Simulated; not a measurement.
Input file:

```
crystal:
  lattice:
    - [0.0, 2.3411986188, 2.3411986188]
    - [2.3411986188, 0.0, 2.3411986188]
    - [2.3411986188, 2.3411986188, 0.0]
  atoms:
    - { symbol: Co, position: [0.5, 0.5, 0.5], spin: 2.0 }
    - { symbol: P, position: [0.0, 0.0, 0.0] }
hamiltonian:
  xc: pbe
  pseudopotentials: { kind: paw }
magnetization:
  spin_polarized: true
kpoints:
  mp_grid: { grid: [10, 10, 10] }
scf:
  occupations: { method: fermi_dirac, width: 0.05 }
output:
  forces: true
  stress: true
  eigenvalues: true
  write_density: true
  write_potential: true
  elf: true
  volumetric_format: npy
```

Launched as:

```sh
dft run input.yaml --threads 2 --pin off --max-ram 5632MiB --backend cpu --events-out ev --progress --plain --runs-dir out
```

Below, planes, directions and counts refer to the conventional cell (a = 4.68 Å, b = 4.68 Å, c = 4.68 Å, α = 90.00°, β = 90.00°, γ = 90.00°).

Space group Fm-3m; a generated structure, not necessarily the stable one; computed pressure about −6 GPa in this cell; the program warned that a starting moment wasn't kept; spin-polarised, but the moments vanished.

These are results of an electronic-structure code, Kohn-Sham DFT of a periodic cell, PBE, built-in PAW, not measurements.

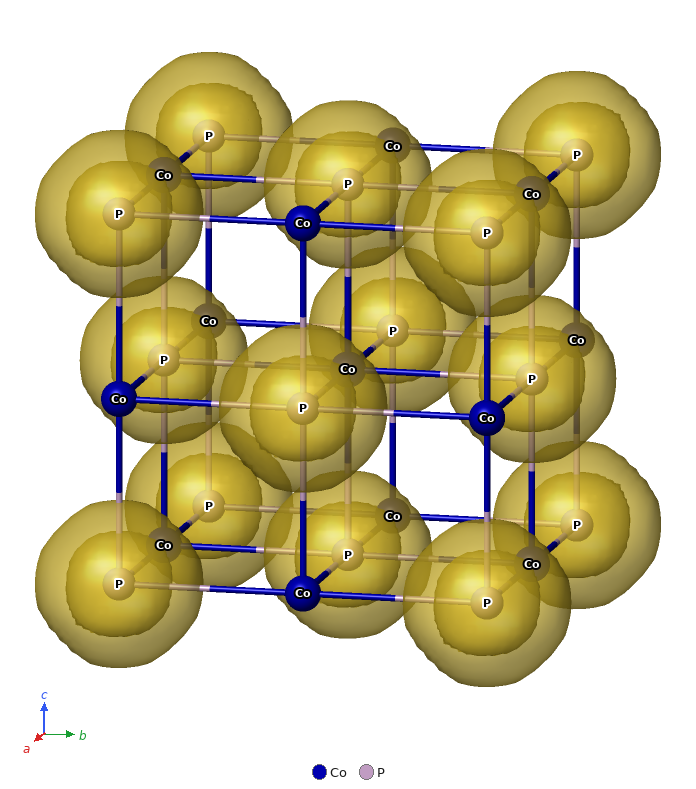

CoP. Isosurface of the electron localisation function at 0.7 (yellow), seen slightly off an axis. Only the valence region is drawn (cores and ρ < 0.01 e/Å³ removed). Sticks mark near contacts.

### What do the ELF domains correspond to?

The surface consists of four regions wrapped around P (the valence shell of each), counted in one cell of 8 atoms. Any copies at cell faces, edges or corners count once.

Values along some short contacts:
Co–P (2.34 Å): the ELF peaks at about 0.80 in the valence shell of P, 0.8 Å from its nucleus, and is about 0.50 at the midpoint.

### Does the calculation make it a metal, or give it a gap?

It is gapless in this calculation (a metal or semimetal).
